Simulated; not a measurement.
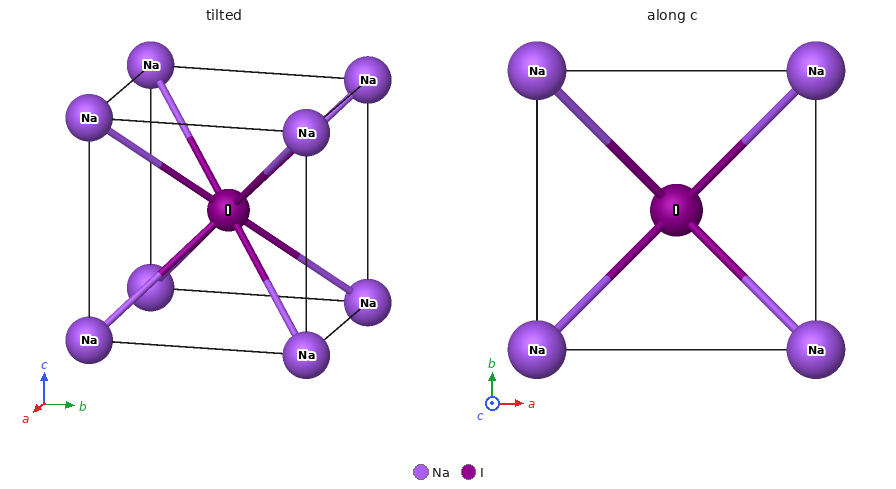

The figure gives a ball-and-stick picture of the atoms, viewed slightly off an axis and along the c axis. Thin lines show the unit cell, with boundary atoms drawn in all their periodic places.

NaI, a = 4.041 Å, b = 4.041 Å, c = 4.107 Å, α = 90.00°, β = 90.00°, γ = 90.00°. Strictly the space group is P4/mmm (No. 123, within 0.01 Å). It is a distorted form of a primitive cubic structure, space group Pm-3m (No. 221) within 0.25 Å: caesium chloride (CsCl, B2) type. Origin of the cell: a structure type filled with these elements by a generator (whether the compound takes this form wasn't checked). The cell was then strained or its atoms displaced on purpose. It went into a calculation with the program.

This one geometry was computed with an electronic-structure code (DFT, plane waves, PAW) at three levels of theory: HSE06, PBE and r2SCAN. It was relaxed with r2SCAN and then strained.

**How does the band gap change with the level of theory?**

PBE: a gap of 2.24 eV, indirect; r2SCAN: a gap of 2.99 eV, indirect; HSE06: a gap of 3.18 eV, indirect.

**Collect the results in a table.**

| level | cutoff (eV) | k-mesh of the run's cell | gap (eV) | pressure (GPa) |
| --- | --- | --- | --- | --- |
| HSE06 | 420 | 4×4×4 | 3.18 | -0.1 |
| PBE | 420 | 6×6×6 | 2.24 | 0.0 |
| r2SCAN | 500 | 6×6×6 | 2.99 | -0.3 |

Gaps are taken on the k-mesh, the band path or extra points of each run.

Wall times with 2 atoms in the input: r2SCAN single point, 4.7 s; PBE single point, 5.3 s; HSE06 single point, 47 s. They ran on 4 threads (processor not recorded). Launch command: `dft run input.yaml --threads 4 --pin off --max-ram 3686MiB --backend cpu --events-out ev --progress --plain --runs-dir out`. The times give a sense of scale, and aren't a controlled comparison. The program was a development build.
